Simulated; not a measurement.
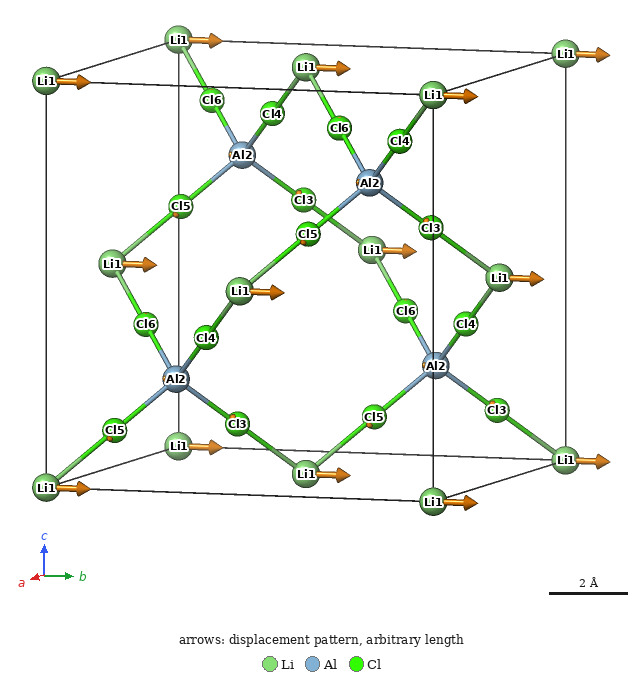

One vibrational mode of solid LiAlCl$_{4}$ (a generated structure) at the zone centre. Displacements are drawn as orange arrows; their common scale and sign are arbitrary. Style: ball-and-stick. Shown: the conventional cell (4 times the calculation's cell), slightly off an axis. Lengths and directions refer to the drawn axes.

Level of theory: DFT PBE, scalar-relativistic, plane waves, PAW. Set-up: plane-wave cutoff 420 eV; k-point mesh 4 × 4 × 4; occupations fixed; no spin polarisation.

Frequencies are those without the non-analytic (LO–TO) term.

> Give the symmetry, activity and frequency of this mode.

This is the T₂ mode (triply degenerate; one member of the set is drawn) at 271 cm⁻¹, optical level 4 of 6, counted from below (1 lower level is imaginary, so the structure is unstable), infrared- and Raman-active by symmetry. The kinetic energy is shared as Li 74 %, Cl 23 %, Al 3 %. Its infrared intensity is 14 (D/Å)²/amu for the set.

Cost: the PBE phonon run behind this took 2.1 min (wall time) on one thread of Arm Neoverse V1, with a peak memory of 1.1 GiB. Command: `dft run input.yaml --threads 1 --pin off --max-ram 2048MiB --backend cpu --events-out ev --progress --plain --runs-dir out`. The host was shared, and the program was a development build.
